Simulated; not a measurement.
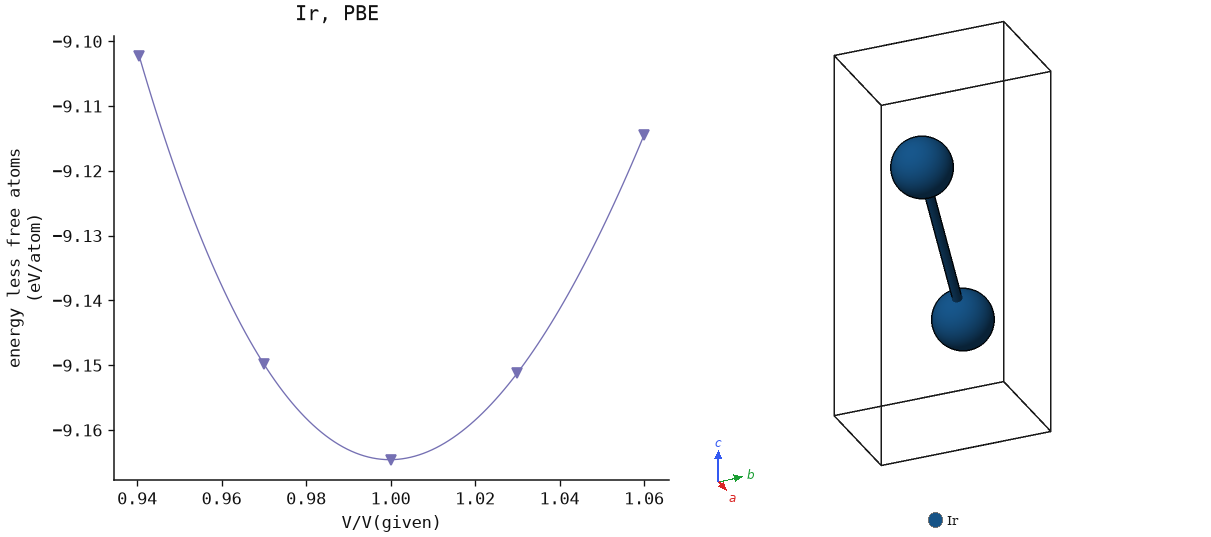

Plotted: energy less free atoms against V/V(given) for Ir, space group P6_3/mmc (No. 194). The conventional cell is drawn beside the plot.

Cell as given: a = 2.749 Å, b = 2.749 Å, c = 4.452 Å, α = 90.00°, β = 90.00°, γ = 120.00°; 2 atoms.

How it was computed, with an electronic-structure code: periodic Kohn-Sham DFT of a crystal at fixed atoms, scaled to the stated factor times the given cell, energy less spherical unpolarised free atoms. Level: PBE.

- method: all-electron LAPW
- relativity: scalar
- k mesh: 15×15×8
- occupations: Fermi–Dirac
- smearing width: 0.03 eV
- basis error target: 1 (meV/atom)
- nucleus: Gaussian

V(given) is 14.56 Å³/atom.

Q: Give the fitted equation-of-state parameters.

A: A third-order Birch–Murnaghan fit gives V0 = 14.56 Å³/atom, B0 = 343 GPa and B′ = 5.2.

Note: no spin-orbit coupling on heavy atoms; the atomic fractions, and in a volume scan the shape, are frozen while scaling, which makes layered, chain and framework solids too stiff.

Run times: 5 timed runs behind this (inputs of 2 atoms) needed 96 s to 2.7 min of wall time each (median 98 s), on one thread of Arm Neoverse N1. The hosts were shared, and the program was a development build.
